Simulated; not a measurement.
## What a change does: single-point calculation on Co

System: Co (Fd-3m, 2 atoms in the cell).
Method of run 1: DFT, LDA (PW92), plane waves (420 eV) with PAW, scalar-relativistic, spin-polarised.

Text and figures count atoms from 1; the logs count them from 0 in places.

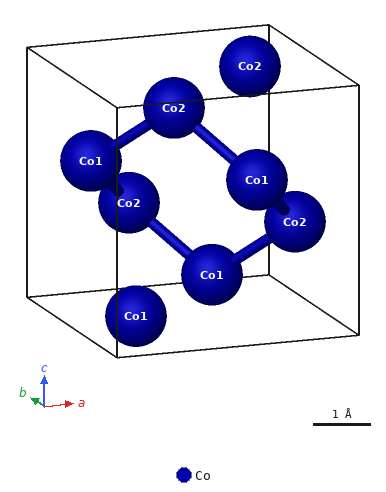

The input geometry (ball-and-stick view of the cell 4 times as large as that of the calculation, set on its symmetry axes, seen slightly off an axis; atoms are numbered from 1 in the order of the input). Near neighbours in the crystal (not all of them lie inside the picture): Co has 4 Co at 1.99 Å.

**Input file, run 1**
```yaml
crystal:
  lattice:
    - [0.0, 2.2950692487, 2.2950692487]
    - [2.2950692487, 0.0, 2.2950692487]
    - [2.2950692487, 2.2950692487, 0.0]
  atoms:
    - { symbol: Co, position: [0.125, 0.125, 0.125], spin: 1.7 }
    - { symbol: Co, position: [0.875, 0.875, 0.875], spin: -1.7 }
hamiltonian:
  xc: lda
  pseudopotentials:
    kind: paw
    paw:
      Co: "pseudopotentials/Co.paw"
basis:
  ecutwfc: 420
  fft_grid_basis: typed
kpoints:
  mp_grid: { grid: [13, 13, 13], shift: [0, 0, 0] }
magnetization:
  spin_polarized: true
scf:
  occupations: { method: fermi_dirac, width: 0.05 }
  lower_state_search: "off"
output:
  stress: true
  write_density: true
  write_potential: true
  elf: true
  volumetric_format: npy
```

Hardware: 2 threads of Arm Neoverse V1, 24 GiB of memory available, shared host.

**Output, shortened to warnings, some set-up lines, iterations and results (run 1)**
```
Warning: [file] the record states the generating functional pbe (its physics header spells it `PBE`), which answers neither for hamiltonian.xc's functional nor for the lda family's — results may be inconsistent (PPs are generated against a specific XC)
WARN: the starting moments were not kept: the SCF closed with an absolute magnetisation of 2.0e-5 μB, where they sum to 3.4 μB in size (2 sites). That is at most 0.1 of that sum. Measured as dr2_m measures the in/out step, that magnetisation stands 5.7e-10 eV from none, at or under the dr2_threshold of 1.0e-7 eV: it is no larger than a step whose dr2_m would equal this threshold. The system may …
Basis set: ecut = 420 eV, 459 PW (Γ)
Symmetry: 24 space group operations
k-points: 84 of 2197 (time reversal used)
Initial density: superposition of atomic densities (chi_scale 0.1, normalization cell)
[...]
SCF iter   1: F=—  HF=-10122.098315 eV  |F-HF|=—  |Δ(HF+E_count)|=         —  Δρ=1.20e-1 (↑1.20e-1 ↓1.20e-1)  dr2=6.81e-1  dr2_m=3.05e0  M=-0.000 μB ∫|m|=1.361 μB  β_m=0.30  …
SCF iter   2: F=—  HF=-10122.225313 eV  |F-HF|=—  |Δ(HF+E_count)|=   1.27e-1  Δρ=9.99e-2 (↑9.99e-2 ↓9.99e-2)  dr2=4.07e-1  dr2_m=2.12e0  M=0.000 μB ∫|m|=1.156 μB  β_m=0.30  …
SCF iter   3: F=—  HF=-10122.225904 eV  |F-HF|=—  |Δ(HF+E_count)|=   5.91e-4  Δρ=8.15e-2 (↑8.14e-2 ↓8.15e-2)  dr2=4.67e-2  dr2_m=1.46e0  M=-0.000 μB ∫|m|=0.991 μB  β_m=0.30  …
SCF iter   4: F=—  HF=-10122.289341 eV  |F-HF|=—  |Δ(HF+E_count)|=   6.34e-2  Δρ=6.82e-2 (↑6.82e-2 ↓6.81e-2)  dr2=7.10e-3  dr2_m=1.03e0  M=0.000 μB ∫|m|=0.844 μB  β_m=0.30  …
SCF iter   5: F=—  HF=-10122.358372 eV  |F-HF|=—  |Δ(HF+E_count)|=   6.90e-2  Δρ=5.76e-2 (↑5.71e-2 ↓5.76e-2)  dr2=5.53e-3  dr2_m=7.26e-1  M=-0.001 μB ∫|m|=0.718 μB  β_m=0.30  …
[... 10 lines ...]
SCF iter  16: F=-10122.506936 eV  HF=-10122.506936 eV  |F-HF|=8.30e-9  |Δ(HF+E_count)|=   1.54e-7  Δρ=4.66e-6 (↑3.53e-6 ↓4.66e-6)  dr2=9.30e-9  dr2_m=3.52e-10  M=-0.000 μB …
SCF iter  17: F=-10122.506936 eV  HF=-10122.506936 eV  |F-HF|=1.47e-10  |Δ(HF+E_count)|=   4.64e-9  Δρ=1.24e-6 (↑1.24e-6 ↓7.93e-7)  dr2=3.13e-10  dr2_m=1.05e-10  M=-0.000 μB …
SCF iter  18: F=-10122.506936 eV  HF=-10122.506936 eV  |F-HF|=9.82e-11  |Δ(HF+E_count)|=  3.31e-10  Δρ=7.02e-7 (↑4.73e-7 ↓7.02e-7)  dr2=1.28e-10  dr2_m=3.49e-11  M=-0.000 μB …
SCF iter  19: F=-10122.506936 eV  HF=-10122.506936 eV  |F-HF|=3.64e-12  |Δ(HF+E_count)|=  7.28e-12  Δρ=3.05e-7 (↑2.93e-7 ↓3.05e-7)  dr2=3.34e-12  dr2_m=1.87e-11  M=-0.000 μB …
SCF 1 converged in 19 iterations: F = -10122.506936 eV  dr2 = 3.34e-12
SCF converged after 19 iterations
Magnetization: -0.0000 μB (17.0000 up, 17.0000 down)
Absolute magnetization: 0.0000 μB (∫|ρ↑−ρ↓|, with the PAW one-centre terms)
Spin contamination: 0.0000 ħ² per cell (⟨S²⟩ above its minimum at these occupations)
Per-site moments (μB) at R_I (Å): [(-9.822864024060291e-6, 0.8198801625376994), (-9.497724519272362e-6, 0.8198801625376994)]
Free energy (F): -10122.506936 eV
Harris-Foulkes:  -10122.506936 eV  (|F-HF|=3.64e-12)
Internal energy: -10122.479195 eV  (E = F + TS)
E sigma→0 (E₀):  -10122.493066 eV
Entropy (-TS):   -0.027741 eV (-13.870 meV/atom)
Fermi energy:    16.098011 eV
--- Per-component energies (eV) ---
  E_band       = -589.555378
  E_kinetic    = 923.938636
  E_local      = -6687.566600  (includes V_loc(G=0)·N_el)
  E_nonlocal   = 928.262526
  E_hartree    = 2829.015022
  E_xc         = -317.198822
  E_vxc        = -411.827176  (∫ρ·V_xc dr)
  E_paw        = -2916.003873  (= ΣΔE_a)
  E_vpaw       = -1000.392903  (= ΣTr[D̂ρ^β])
  E_aug_tail   = 0.000037  (compensation charges beyond the density's cutoff)
  E_ewald      = -4883.762623
  E_core_change = 0.836501  (= ΣΔE_core)
  E_smearing   = -0.027741  (= −TS)
  E_closure    = 0.000000  (closes the sum)
  Σ components = -10122.506936   (vs F -10122.506936, Δ=0.00e0)
--- Stress (GPa, compression-positive) ---
       28.628532       0.000000       0.000000
       -0.000000      28.628532      -0.000000
        0.000000      -0.000000      28.628532
  P = ⅓ Tr σ = 28.6285 GPa (286.285 kbar)
```

For run 2 the input was changed thus:
```diff
-    - [0.0, 2.2950692487, 2.2950692487]
-    - [2.2950692487, 0.0, 2.2950692487]
-    - [2.2950692487, 2.2950692487, 0.0]
+    - [0.0, 2.426494615, 2.426494615]
+    - [2.426494615, 0.0, 2.426494615]
+    - [2.426494615, 2.426494615, 0.0]
-    - { symbol: Co, position: [0.875, 0.875, 0.875], spin: -1.7 }
+    - { symbol: Co, position: [0.875, 0.875, 0.875], spin: 1.7 }
```

Predict how the results change.

With the same functional and potentials, run 2 lies 120.1 meV per atom lower. The net moment of the cell goes from 0.00 to 0.52 μB. The pressure goes from 28.63 to −5.76 GPa. The volume per atom goes from 12.09 to 14.29 Å³. The SCF takes 28 iterations against 19. The plane waves at Γ go from 459 to 537.

**Output, shortened to warnings, some set-up lines, iterations and results (run 2)**
```
Warning: [file] the record states the generating functional pbe (its physics header spells it `PBE`), which answers neither for hamiltonian.xc's functional nor for the lda family's — results may be inconsistent (PPs are generated against a specific XC)
Basis set: ecut = 420 eV, 537 PW (Γ)
Symmetry: 48 space group operations
k-points: 84 of 2197
Initial density: superposition of atomic densities (chi_scale 0.1, normalization cell)
[...]
SCF iter   1: F=—  HF=-10122.857126 eV  |F-HF|=—  |Δ(HF+E_count)|=         —  Δρ=4.04e-2 (↑2.89e-2 ↓4.04e-2)  dr2=1.22e0  dr2_m=7.97e-2  M=2.773 μB ∫|m|=2.790 μB  β_m=0.30  …
SCF iter   2: F=—  HF=-10122.748482 eV  |F-HF|=—  |Δ(HF+E_count)|=   1.09e-1  Δρ=2.93e-2 (↑2.29e-2 ↓2.93e-2)  dr2=4.41e-1  dr2_m=9.31e-2  M=2.610 μB ∫|m|=2.637 μB  β_m=0.30  …
SCF iter   3: F=—  HF=-10122.676505 eV  |F-HF|=—  |Δ(HF+E_count)|=   7.20e-2  Δρ=2.35e-2 (↑2.14e-2 ↓2.35e-2)  dr2=1.95e-1  dr2_m=9.40e-2  M=2.502 μB ∫|m|=2.541 μB  β_m=0.30  …
SCF iter   4: F=—  HF=-10122.607491 eV  |F-HF|=—  |Δ(HF+E_count)|=   6.90e-2  Δρ=2.07e-2 (↑2.07e-2 ↓1.93e-2)  dr2=6.73e-3  dr2_m=1.02e-1  M=2.391 μB ∫|m|=2.438 μB  β_m=0.30  …
SCF iter   5: F=—  HF=-10122.624162 eV  |F-HF|=—  |Δ(HF+E_count)|=   1.67e-2  Δρ=2.33e-2 (↑2.33e-2 ↓1.91e-2)  dr2=6.98e-3  dr2_m=1.16e-1  M=2.278 μB ∫|m|=2.333 μB  β_m=0.30  …
[... 19 lines ...]
SCF iter  25: F=—  HF=-10122.747148 eV  |F-HF|=—  |Δ(HF+E_count)|=   1.53e-6  Δρ=8.62e-5 (↑8.62e-5 ↓1.78e-5)  dr2=1.96e-6  dr2_m=3.85e-7  M=0.527 μB ∫|m|=0.535 μB  β_m=0.84  …
SCF iter  26: F=—  HF=-10122.747148 eV  |F-HF|=—  |Δ(HF+E_count)|=   2.10e-7  Δρ=3.26e-5 (↑1.10e-5 ↓3.26e-5)  dr2=2.01e-7  dr2_m=4.62e-8  M=0.526 μB ∫|m|=0.534 μB  β_m=0.92  …
SCF iter  27: F=-10122.747148 eV  HF=-10122.747148 eV  |F-HF|=4.53e-10  |Δ(HF+E_count)|=   6.63e-8  Δρ=2.69e-6 (↑2.69e-6 ↓2.08e-6)  dr2=3.18e-9  dr2_m=9.86e-10  M=0.524 μB …
SCF iter  28: F=-10122.747148 eV  HF=-10122.747148 eV  |F-HF|=5.78e-10  |Δ(HF+E_count)|=   1.07e-9  Δρ=1.26e-6 (↑8.63e-7 ↓1.26e-6)  dr2=1.01e-9  dr2_m=1.29e-11  M=0.524 μB …
SCF 1 converged in 28 iterations: F = -10122.747148 eV  dr2 = 1.01e-9
SCF converged after 28 iterations
Magnetization: 0.5239 μB (17.2619 up, 16.7381 down)
Absolute magnetization: 0.5323 μB (∫|ρ↑−ρ↓|, with the PAW one-centre terms)
Spin contamination: 0.0018 ħ² per cell (⟨S²⟩ above its minimum at these occupations)
Per-site moments (μB) at R_I (Å): [(0.2545429281859539, 0.8668299662286579), (0.25454292818595414, 0.8668299662286579)]
Free energy (F): -10122.747148 eV
Harris-Foulkes:  -10122.747148 eV  (|F-HF|=5.78e-10)
Internal energy: -10122.714691 eV  (E = F + TS)
E sigma→0 (E₀):  -10122.730919 eV
Entropy (-TS):   -0.032457 eV (-16.228 meV/atom)
Fermi energy:    12.768505 eV
--- Per-component energies (eV) ---
  E_band       = -686.173172
  E_kinetic    = 914.567657
  E_local      = -7108.837549  (includes V_loc(G=0)·N_el)
  E_nonlocal   = 923.216299
  E_hartree    = 2991.558354
  E_xc         = -313.952039
  E_vxc        = -407.556533  (∫ρ·V_xc dr)
  E_paw        = -2910.858868  (= ΣΔE_a)
  E_vpaw       = -990.683129  (= ΣTr[D̂ρ^β])
  E_aug_tail   = 0.000076  (compensation charges beyond the density's cutoff)
  E_ewald      = -4619.245122
  E_core_change = 0.836501  (= ΣΔE_core)
  E_smearing   = -0.032457  (= −TS)
  E_closure    = 0.000000  (closes the sum)
  Σ components = -10122.747148   (vs F -10122.747148, Δ=0.00e0)
--- Stress (GPa, compression-positive) ---
       -5.757656       0.000000       0.000000
        0.000000      -5.757656       0.000000
        0.000000       0.000000      -5.757656
  P = ⅓ Tr σ = -5.7577 GPa (-57.577 kbar)
```

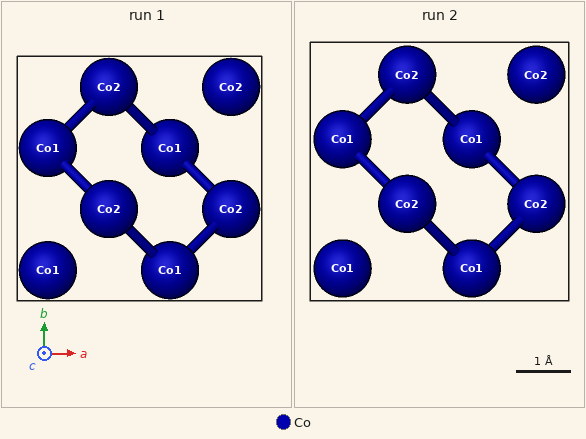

The two input geometries at one scale (ball-and-stick view of the cell 4 times as large as that of the calculation, set on its symmetry axes, along the c axis). No atom moves by more than 0.005 Å relative to the cell. Cell: a = b = c 4.590 → 4.853 Å (+5.7 %). Volume +18.2 %. Among the contacts that change: Co1–Co2 1.988 → 2.101 Å.

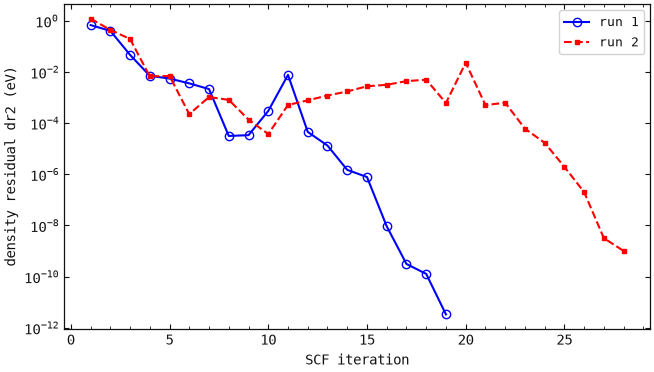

Convergence of the two runs: density residual dr2 against the SCF iteration. Run 1 takes 19 iterations in all, and run 2 takes 28.

**The two runs side by side**

```tsv
quantity	run 1	run 2
outcome	converged	converged
free energy per atom (eV)	−5061.2535	−5061.3736
energy per atom, smearing taken to zero (eV)	−5061.2465	−5061.3655
net moment of the cell (μB)	0.00	0.52
absolute moment of the cell (μB)	0.00	0.53
pressure (GPa)	28.63	−5.76
volume per atom (Å³)	12.09	14.29
SCF iterations	19	28
irreducible k-points	84	84
plane waves at Γ	459	537
```

For run 1: Warnings: the PAW datasets were made with another functional; starting moments were lost or changed. The cell is under a pressure of 29 GPa at this level, so it is not at its volume of zero pressure. For run 2: Warnings: the PAW datasets were made with another functional. The cell is under a tension of 5.8 GPa at this level, so it is not at its volume of zero pressure.

Of two timed runs behind this (inputs of 2 atoms), the shorter took 8.1 s of wall time and the longer 14 s, on 2 threads of Arm Neoverse V1 (where recorded). Some machines were shared with other jobs. The program was a development build.
